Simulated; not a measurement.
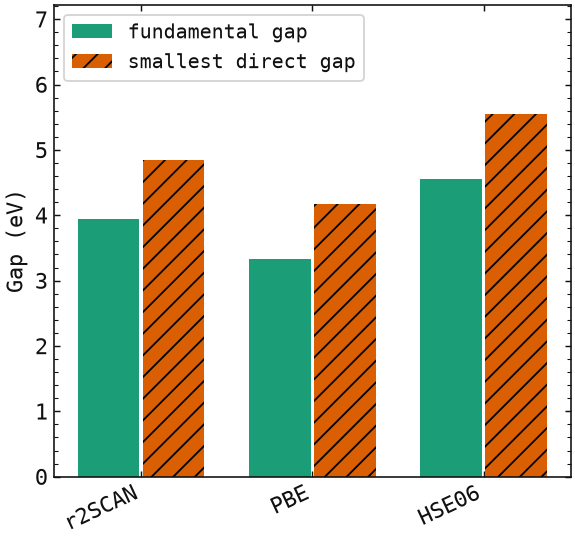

Gaps of AlN, space group F-43m (No. 216), 2 atoms in the cell, zincblende type, at several levels of theory on one cell (plane waves and PAW; edges over the mesh and the special points).

How does the gap depend on the level, and does its kind change?

In rising order: PBE 3.33 eV, r2SCAN 3.94 eV and HSE06 4.55 eV. It is indirect at every level.

Timing: 3 timed runs behind this took 0.57 to 53 s of wall time each, on 2 threads of AMD EPYC 7R13 (Zen 3), plus one NVIDIA H100 GPU for one of the runs. Shared hosts; development build.
